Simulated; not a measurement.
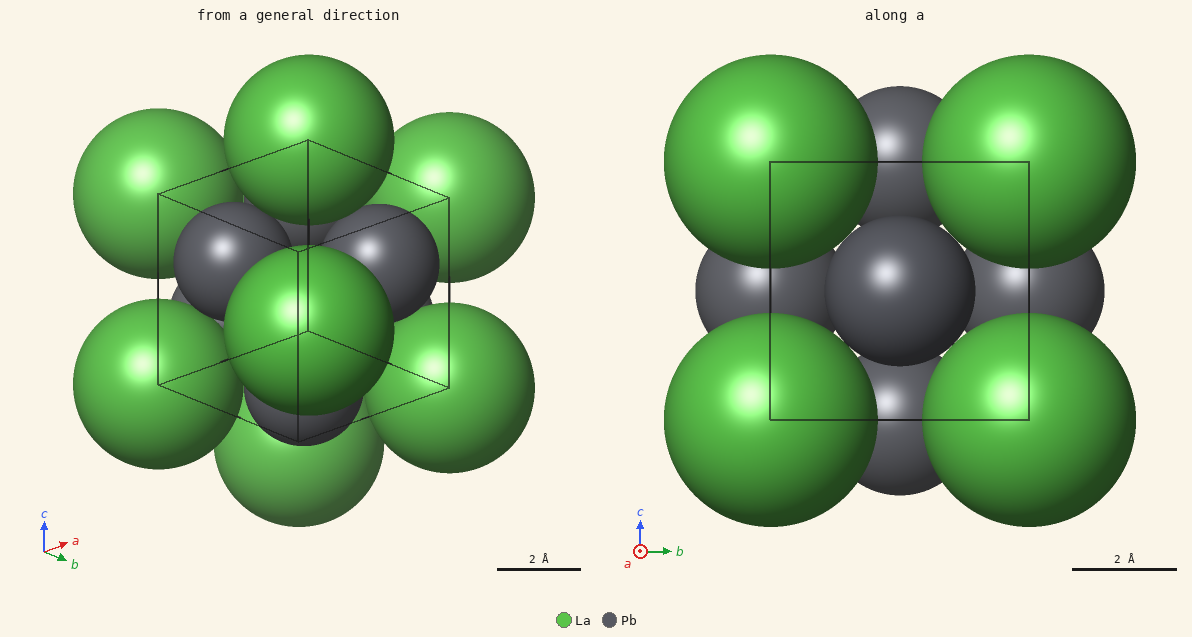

Space-filling drawing of the structure, looking from a general direction and along the a axis. The edges of the conventional unit cell are marked.

Cell: a = 4.996 Å, b = 4.996 Å, c = 4.996 Å, α = 90.00°, β = 90.00°, γ = 90.00°.

The composition is LaPb3.

Give the space group.

Pm-3m (No. 221), with La on 1a and Pb on 3c.

To which structure type does it belong?

Cu₃Au (L1₂) type.

Origin of the cell: a structure type known for this compound. Earlier steps of the study, as a rule a relaxation of our own, may have changed the cell and positions, so they can lie some per cent off the listed ones. The program was used for an electronic-structure calculation on it.

Timing: the r2SCAN single point behind this (4 atoms in its input) took 10 s of wall time on 4 threads of Intel Xeon Platinum 8259CL (Skylake/Cascade Lake), with a peak memory of 0.81 GiB. The host was shared, and the program was a development build.
